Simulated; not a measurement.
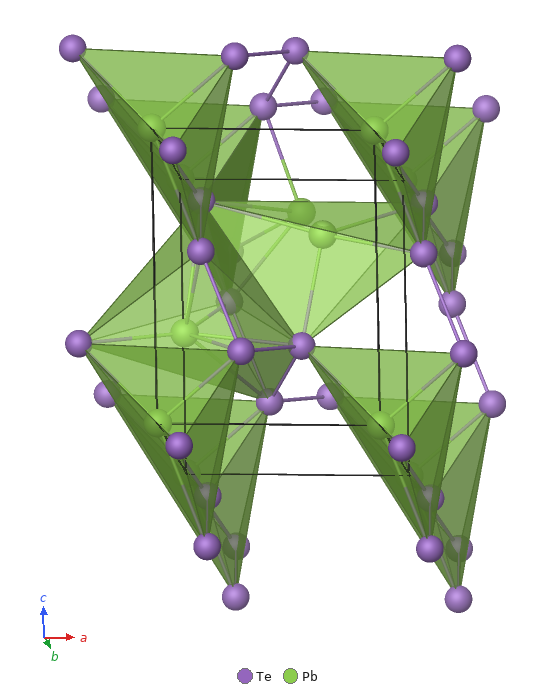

An orthographic polyhedral view of the structure, from a general direction. The simulation cell is drawn as a box. Some atoms of the next cells are drawn as well. Cell: a = 6.094 Å, b = 5.331 Å, c = 8.024 Å, α = 100.81°, β = 91.22°, γ = 73.98°.

Summary of the structure:

- Chemical formula TePb.
- Apart from translations it has no symmetry (space group P1).
- The atoms show no order inside the cell.
- It has 8 atoms to the cell (4 Te, 4 Pb).

Provenance: a made-up disordered cell; not relaxed. It was run through an electronic-structure code as a DFT input.

Cost: the run behind this (8 atoms in its input) needed 39 s of wall time on 2 threads (processor not recorded). The program was a development build.
